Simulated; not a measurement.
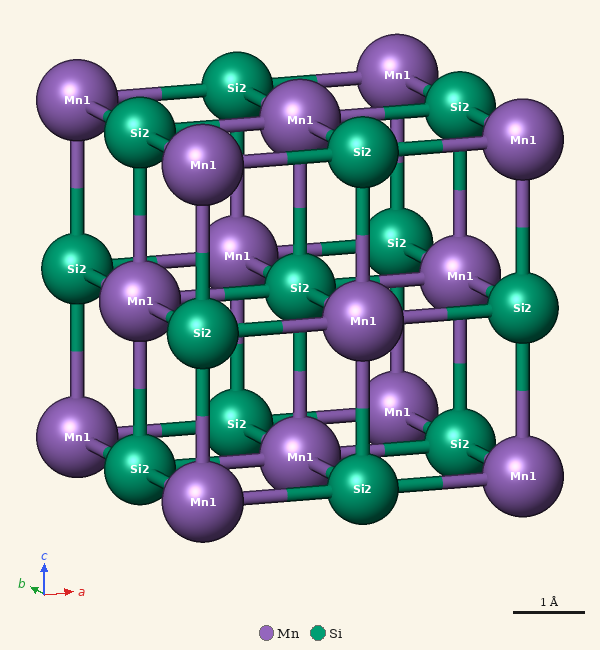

This is crystalline MnSi (a generated structure, set up in Fm-3m). The picture is a ball-and-stick view of the conventional cell (4 times the calculation's cell), seen slightly off an axis. Lengths and directions refer to the drawn axes.

Method: DFT, PBE, PAW with the program's default frozen-core files, scalar-relativistic. (plane-wave cutoff 420 eV; k-point mesh 15 × 15 × 15; occupations fermi dirac; smearing width 0.05 eV; collinear spin)

The variant: The cell is strained by 0.0 % along c and −2.0 % across it (volume −4.0 %), the atoms keeping their fractional coordinates. No relaxation follows.

> What does the calculation give for the changed structure?

Energy change: +10.1 meV per atom. Pressure: 0.0 GPa before, 4.7 GPa after. The principal stresses (compression positive) are 1.9 GPa along c and 6.1 GPa across it. All forces vanish by symmetry. The absolute magnetisation per cell goes from 2.83 to 2.68 μB (net moment 2.47 and 2.36 μB). Near-neighbour distances before and after: Mn–Si 2.422 → 2.374 to 2.422 Å. The space group (tolerance 0.01 Å) goes from Fm-3m (No. 225) to I4/mmm (No. 139).

The changed structure in the same view:

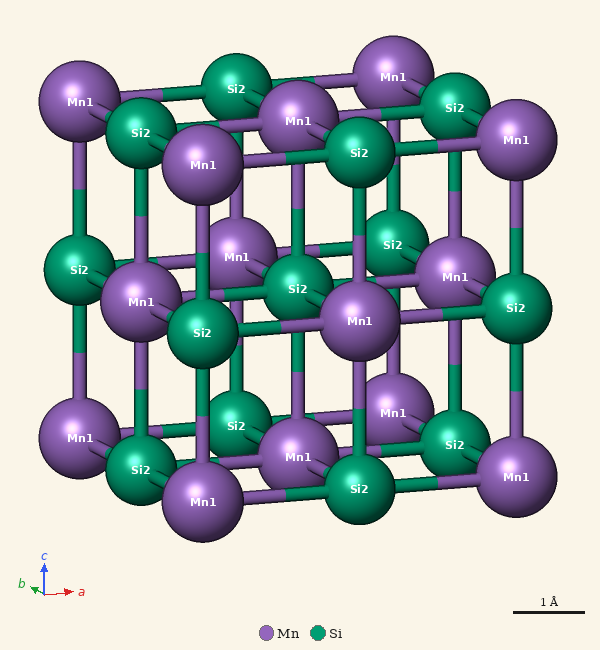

Run times: of two timed runs behind this (inputs of 2 atoms), the shorter took 25 s of wall time and the longer 39 s, on one thread (processor not recorded). Launch command: `dft run input.yaml --threads 1 --pin off --max-ram 3072MiB --backend cpu --events-out ev --progress --plain --runs-dir out`. The program was a development build.
